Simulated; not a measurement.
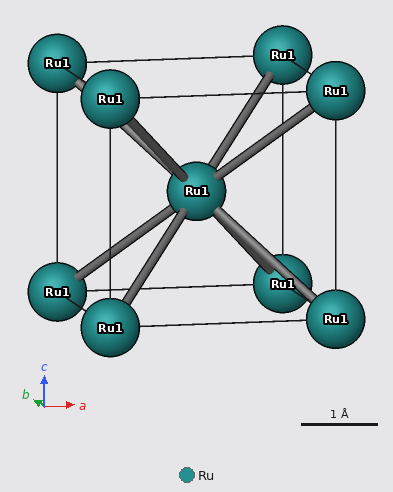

Figure 1. The starting structure (ball-and-stick view of the cell 2 times as large as that of the calculation, set on its symmetry axes, seen slightly off an axis; atoms are numbered from 1 in the order of the input). Near neighbours in the crystal (not all of them lie inside the picture): Ru has 8 Ru at 2.65 Å.

## Ru: geometry relaxation

System: Ru (1 atom in the cell).
Method: DFT, PBE, PAW with the program's default frozen-core files, scalar-relativistic, no spin polarisation.

The structure was built on a prototype by a generator; it need not be a known phase. It belongs to a series of runs on one base structure; here: bcc relaxed under pressure, PAW files. Figures and captions count atoms from 1; the log counts them from 0 in places.

**Log**
```
Engine: dft, x86_64-unknown-linux-gnu
Pseudopotentials: kind: paw
Pseudopotential: Ru, paw, valence charge 16, recommended cutoff 420 eV (normal), Ru.paw
Functional definition: PBE
  parameter kappa = 0.804
  parameter beta = 0.06672455060314922
  exchange = pbe_x(kappa = kappa, mu = beta*pi^2/3)
  correlation = pbe_c(beta = beta)
Crystal: 1 atoms, lattice volume = 14.245 Å³
Basis set: ecut = 420 eV, 321 PW (Γ), exchange–correlation on 36×36×36 points (8 copies of the dense FFT grid, shifted against one another)
Bands: 12, of which v1, the nominal top of the filled ones, is band 8 counted from 1 (7 counted from 0)
Symmetry: 48 space group operations
Space group: Im-3m (ITA 229), of the structure as read, at distance tolerance 2.4e-5 Å
k-points: 195 of 5832
Non-local potential: Ru, projectors of the file, l = 0: 3, l = 1: 2, l = 2: 2, l = 3: 1
PAW form: soft (Blöchl's): semilocal exchange-correlation on the pseudo side does not see the compensation charge
PAW one-centre angular grid: Ru, 590 points (default); XC on 64 Gauss nodes
Initial density: superposition of atomic densities (neutral atoms: chi_scale 0, normalization atom), corrected by the library's trained network
Initial wavefunctions: pseudopotential atomic-orbital guess
Functional: x = pbe(κ = 0.804, μ = 0.2195149727645171), c = pbe(β = 0.06672455060314922)
SCF iter   1: F=—  HF=-5878.071426 eV  |F-HF|=—  |Δ(HF+E_count)|=         —  Δρ=4.25e-3  dr2=4.54e-4  ethr=1.77e-3  ⟨swp⟩=5.2  Hψ=12974  notcnv=0
preconditioner: auto → none  [metal: Δε(μ)=0.008 eV  Ē_g=10.866 eV  σ=0.050 eV  W_gap=0.04  n_scr=0 (ndim 8)  ℏωp=27.8 eV  f_vac=0.000  D(μ)=2.02/eV (n_scr^D=42)]
SCF iter   2: F=—  HF=-5878.071324 eV  |F-HF|=—  |Δ(HF+E_count)|=   1.02e-4  Δρ=2.14e-3  dr2=1.15e-4  ethr=2.84e-6  ⟨swp⟩=2.0  Hψ=5381  notcnv=0
SCF iter   3: F=—  HF=-5878.071489 eV  |F-HF|=—  |Δ(HF+E_count)|=   1.64e-4  Δρ=3.40e-4  dr2=1.52e-5  ethr=7.22e-7  ⟨swp⟩=2.0  Hψ=3855  notcnv=0
SCF iter   4: F=—  HF=-5878.071481 eV  |F-HF|=—  |Δ(HF+E_count)|=   7.43e-6  Δρ=1.18e-4  dr2=1.40e-6  ethr=9.50e-8  ⟨swp⟩=2.5  Hψ=3337  notcnv=0
iter 5 did not close the SCF: its close was put off for the readings that it lacked (scf_convergence_deferred on its scf_iter line)
SCF iter   5: F=-5878.071481 eV  HF=-5878.071481 eV  |F-HF|=7.07e-9  |Δ(HF+E_count)|=   2.08e-7  Δρ=1.36e-5  dr2=6.96e-9  ethr=8.76e-9  ⟨swp⟩=2.2  Hψ=3154  notcnv=0
SCF iter   6: F=-5878.071481 eV  HF=-5878.071481 eV  |F-HF|=1.92e-9  |Δ(HF+E_count)|=   9.28e-9  Δρ=4.91e-6  dr2=3.06e-9  ethr=4.35e-11  ⟨swp⟩=4.3  Hψ=11951  notcnv=0
SCF 1 converged in 6 iterations: F = -5878.071481 eV  dr2 = 3.06e-9
  greatest PAW one-centre occupation: 0.998 electrons in one spin orbital (limit 2), on the Ru atom at site 0 (counted from 0), in its partial waves of l = 0
relax step   1: F+E_penalty+E_count = -5878.07148095 eV  Δ(F+E_penalty+E_count) = +0.000e0 eV  max|allowed force component| = 0.000e0 eV/Å  Δτ_max = 0.0000 Å  P = -0.295 GPa  Ω = 14.245 Å³  (6 SCF iters, dr2 threshold 1.00e-7 eV, accepted)
Initial density: handed on by an earlier stage of this run
Initial wavefunctions: pseudopotential atomic-orbital guess (no wavefunctions were taken with the density)
iter 1 solved again at ethr=9.17e-8 eV; its pass at ethr=3.10e-3 eV (dr2=1.47e-5 eV) is discarded
SCF iter   1: F=—  HF=-5878.071484 eV  |F-HF|=—  |Δ(HF+E_count)|=         —  Δρ=4.75e-6  dr2=2.88e-9  ethr=9.17e-8  ⟨swp⟩=3.0  Hψ=20098  notcnv=0
eigensolver tolerance schedule: the retry pair's looser diagonalisation over-reported the residual by 5091.02 of it (diagonalisation noise at 0.18 of the residual, at the tolerance the schedule requests for it); recorded, not acted on — ethr = c·dr2/N_el stays at c = 1.0e-1
preconditioner: auto → none  [metal: Δε(μ)=0.014 eV  Ē_g=10.867 eV  σ=0.050 eV  W_gap=0.07  n_scr=0 (ndim 8)  ℏωp=27.8 eV  f_vac=0.000  D(μ)=2.02/eV (n_scr^D=42)]
SCF iter   2: F=—  HF=-5878.071481 eV  |F-HF|=—  |Δ(HF+E_count)|=   3.21e-6  Δρ=1.36e-6  dr2=8.00e-11  ethr=1.80e-11  ⟨swp⟩=2.1  Hψ=3989  notcnv=0
SCF iter   3: F=—  HF=-5878.071481 eV  |F-HF|=—  |Δ(HF+E_count)|=  4.55e-12  Δρ=6.50e-7  dr2=1.52e-11  ethr=1.00e-12  ⟨swp⟩=6.0  Hψ=11599  notcnv=0
SCF iter   4: F=-5878.071481 eV  HF=-5878.071481 eV  |F-HF|=1.82e-12  |Δ(HF+E_count)|=  9.09e-12  Δρ=2.25e-7  dr2=1.89e-12  ethr=1.00e-12  ⟨swp⟩=4.3  Hψ=7958  notcnv=0
SCF 2 converged in 4 iterations: F = -5878.071481 eV  dr2 = 1.89e-12
relax step   2: F+E_penalty+E_count = -5878.07148095 eV  Δ(F+E_penalty+E_count) = -1.202e-9 eV  max|allowed force component| = 0.000e0 eV/Å  Δτ_max = 0.0000 Å  P = -0.296 GPa  Ω = 14.245 Å³  stress off target by 4.34e-3 GPa  SCF on the basis re-selected at this cell (its energy is not comparable with the rows above)  (4 SCF iters)
```

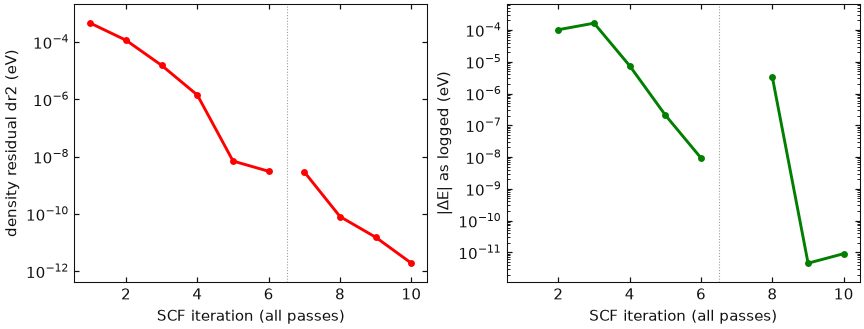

Figure 2. Convergence of the self-consistent field: density residual dr2 and size of the energy change against the SCF iteration. The dotted lines part the SCF passes of the relaxation: geometry steps, rejected trials and re-solves on a re-selected basis. The passes take 6 and 4 iterations.

```
basis re-selected at this cell: Δ(F+E_penalty+E_count) = -1.202e-9 eV, ΔP = -0.000 GPa vs the last step (what re-selecting the basis moved, of the pressure what is left beyond the Pulay correction that the steps carried, after the strain that the cell walked since its last selection, with what the two solves' SCF thresholds leave and, on support functions, any second-order correction that the steps lacked; it is no measure of the basis error at this ecutwfc). This SCF's stress stands 4.34e-3 GPa from its target on what of the cell is left free (relax.cell.stress_tol is 3.00e-2 GPa) and its largest allowed force component is 0.00e0 eV/Å (relax.f_tol is 5.00e-3 eV/Å): within both
SCF converged after 4 iterations
Free energy (F): -5878.071481 eV
Harris-Foulkes:  -5878.071481 eV  (|F-HF|=1.82e-12)
Internal energy: -5878.055087 eV  (E = F + TS)
E sigma→0 (E₀):  -5878.063284 eV
Entropy (-TS):   -0.016394 eV (-16.394 meV/atom)
Fermi energy:    22.325825 eV
--- Per-component energies (eV) ---
  E_band       = -70.589663
  E_kinetic    = 513.475472
  E_local      = -1309.093877  (includes V_loc(G=0)·N_el)
  E_nonlocal   = 343.997955
  E_hartree    = 420.740703
  E_xc         = -189.948537
  E_vxc        = -238.408059  (∫ρ·V_xc dr)
  E_paw        = -3461.011489  (= ΣΔE_a)
  E_vpaw       = -222.042405  (= ΣTr[D̂ρ^β])
  E_aug_tail   = -0.000187  (compensation charges beyond the density's cutoff)
  E_ewald      = -2196.215127
  E_smearing   = -0.016394  (= −TS)
  E_closure    = 0.000000  (closes the sum)
  Σ components = -5878.071481   (vs F -5878.071481, Δ=0.00e0)
--- Forces (eV/Å), atoms counted from 1 ---
  atom   1  Ru     0.00000000    -0.00000000    -0.00000000
  max |Σ_I F_I| component: 1.00e-30 eV/Å
--- Stress (GPa, compression-positive) ---
       -0.295663      -0.000000       0.000000
        0.000000      -0.295663       0.000000
       -0.000000       0.000000      -0.295663
  P = ⅓ Tr σ = -0.2957 GPa (-2.957 kbar)
--- Band table (eV; the first three rows and the last of 195) ---
  k-point 0: bands = ["-50.7506", "-20.2044", "-20.2044", "-20.2044", "14.4742", "19.5970", "19.5970", "19.5970", "22.2371", "22.2371", "39.2182", "39.2182"]
  k-point 1: bands = ["-50.7458", "-20.2334", "-20.2138", "-20.2044", "14.6073", "19.5363", "19.5937", "19.7106", "22.1565", "22.2408", "39.2934", "39.3616"]
  k-point 2: bands = ["-50.7320", "-20.3168", "-20.2408", "-20.2046", "14.9888", "19.3655", "19.5742", "20.0458", "21.9692", "22.2545", "39.4354", "39.6515"]
  k-point 194: bands = ["-50.4732", "-20.8598", "-20.8598", "-20.8598", "16.2436", "16.2436", "24.0814", "24.0814", "24.0814", "31.5274", "31.5274", "31.5274"]
--- Relaxed structure (1 steps of the walk, 1 accepted, 1 SCFs on fresh bases) ---
  F+E_penalty+E_count = -5878.07148095 eV   max|allowed force component| = 0.000e0 eV/Å   (the final SCF, on the basis selected at the relaxed cell)
  cell:  # Å, volume = 14.2449 Å³
    - [-1.5270976574, 1.5270976574, 1.5270976574]
    - [1.5270976574, -1.5270976574, 1.5270976574]
    - [1.5270976574, 1.5270976574, -1.5270976574]
  atoms:
    - { symbol: Ru, position: [0.0, 0.0, 0.0] }
```

**File rho_z.tsv**
```
# z_ang	rho[e/angstrom^3]
# format = dft-planar-average/11
# lattice	-1.527097657	1.527097657	1.527097657
# lattice	1.527097657	-1.527097657	1.527097657
# lattice	1.527097657	1.527097657	-1.527097657
# sites	1
# site	44	0.000000000	0.000000000	0.000000000
0.000000	2.123354e0
0.146945	2.053638e0
0.293890	1.851266e0
0.440835	1.542916e0
0.587780	1.184714e0
0.734725	8.491212e-1
0.881670	5.932016e-1
1.028615	4.371007e-1
1.175560	3.635709e-1
1.322505	3.433061e-1
1.469450	3.635709e-1
1.616395	4.371007e-1
1.763340	5.932016e-1
1.910286	8.491212e-1
2.057231	1.184714e0
2.204176	1.542916e0
2.351121	1.851266e0
2.498066	2.053638e0
```

**File v_z.tsv**
```
# z_ang	v_es[eV]	v_tot[eV]
# format = dft-planar-average/11
# xc	pbe
# density_cutoff_ev	1680
# datasets	Ru=:simpson_from_first_knot:soft
# lattice	-1.527097657	1.527097657	1.527097657
# lattice	1.527097657	-1.527097657	1.527097657
# lattice	1.527097657	1.527097657	-1.527097657
# sites	1
# site	44	0.000000000	0.000000000	0.000000000
0.000000	-5.057329e0	-2.112788e1
0.146945	-4.195988e0	-2.014299e1
0.293890	-1.732508e0	-1.730557e1
0.440835	2.004969e0	-1.295156e1
0.587780	6.532370e0	-7.615182e0
0.734725	1.124041e1	-2.000444e0
0.881670	1.544055e1	3.074641e0
1.028615	1.852383e1	6.867519e0
1.175560	2.020748e1	9.010427e0
1.322505	2.068913e1	9.652804e0
1.469450	2.020748e1	9.010427e0
1.616395	1.852383e1	6.867519e0
1.763340	1.544055e1	3.074641e0
1.910286	1.124041e1	-2.000444e0
2.057231	6.532370e0	-7.615182e0
2.204176	2.004969e0	-1.295156e1
2.351121	-1.732508e0	-1.730557e1
2.498066	-4.195988e0	-2.014299e1
```

**Trajectory as extended XYZ (Å, eV, eV/Å), 2 frames, from step=1 to step=2**
```
1
Lattice="-1.5271 1.5271 1.5271 1.5271 -1.5271 1.5271 1.5271 1.5271 -1.5271" Properties=species:S:1:pos:R:3:forces:R:3 step=1 energy=-5878.07148 pressure_GPa=-0.30
Ru    0.0000    0.0000    0.0000    0.0000   0.0000   0.0000
1
Lattice="-1.5271 1.5271 1.5271 1.5271 -1.5271 1.5271 1.5271 1.5271 -1.5271" Properties=species:S:1:pos:R:3:forces:R:3 step=2 energy=-5878.07148 pressure_GPa=-0.30
Ru    0.0000    0.0000    0.0000    0.0000   0.0000   0.0000
```

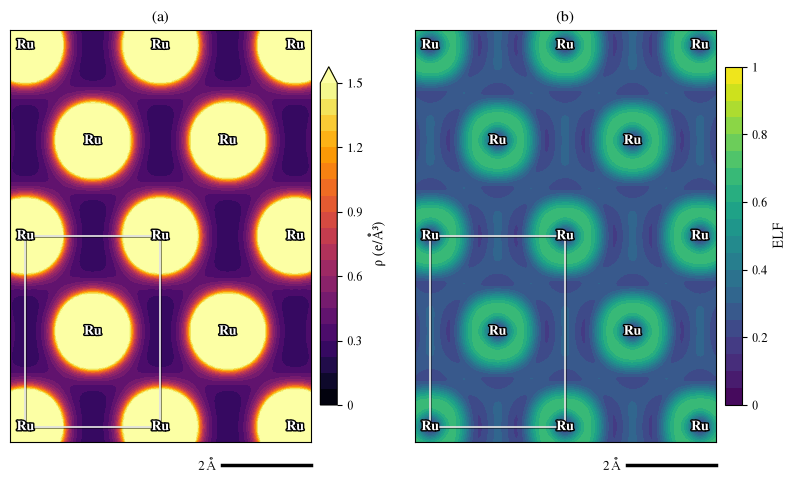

Figure 3. (a) valence pseudo-density; (b) electron localisation function on the (110) plane of the conventional cell. The section cuts through Ru sites. Ru–Ru (2.65 Å): the density is about 0.41 e/Å³ at the midpoint; the ELF is about 0.30 at the midpoint (no localised pair between them). Away from the nuclei the density in this plane falls to 0.25 e/Å³ at its lowest. The strong features right at Ru lie inside the PAW spheres (semicore, d or f shells) and say nothing about bonding. In a PAW calculation such maps are meaningful between the atoms, not at the nuclei.

This output came from the following input.

**Input**
```yaml
crystal:
  lattice:
    - [-1.5270976574, 1.5270976574, 1.5270976574]
    - [1.5270976574, -1.5270976574, 1.5270976574]
    - [1.5270976574, 1.5270976574, -1.5270976574]
  atoms:
    - { symbol: Ru, position: [0.0, 0.0, 0.0] }
kpoints:
  mp_grid: { grid: [18, 18, 18] }
scf:
  occupations: { method: fermi_dirac, width: 0.05 }
hamiltonian:
  xc: pbe
  pseudopotentials: { kind: paw }
output:
  forces: true
  stress: true
  eigenvalues: true
  write_density: true
  write_potential: true
  elf: true
  volumetric_format: npy
relax:
  f_tol: 0.005
  max_steps: 40
  cell: { p_target: -0.3, stress_tol: 0.03 }
```

Run as:
```bash
dft run input.yaml --threads 1 --pin off --max-ram 3584MiB --backend cpu --events-out ev --progress --plain --runs-dir out
```

**Results in brief**

```csv
quantity,value
outcome,converged
space group (tolerance 0.01 Å),Im-3m (229)
electrons treated,16
free energy,−5878.0715 eV
Fermi energy,22.326 eV
pressure,−0.30 GPa
final volume,14.24 Å³
largest force (length of the vector) at the end,under 0.001 eV/Å
final cell,"a = 2.645 Å, b = 2.645 Å, c = 2.645 Å, α = 109.47°, β = 109.47°, γ = 109.47°"
hardware,"1 thread of Intel Xeon (Granite Rapids), 64 GiB of memory available, shared host"
wall time,2.7 s
peak memory,0.38 GiB
```
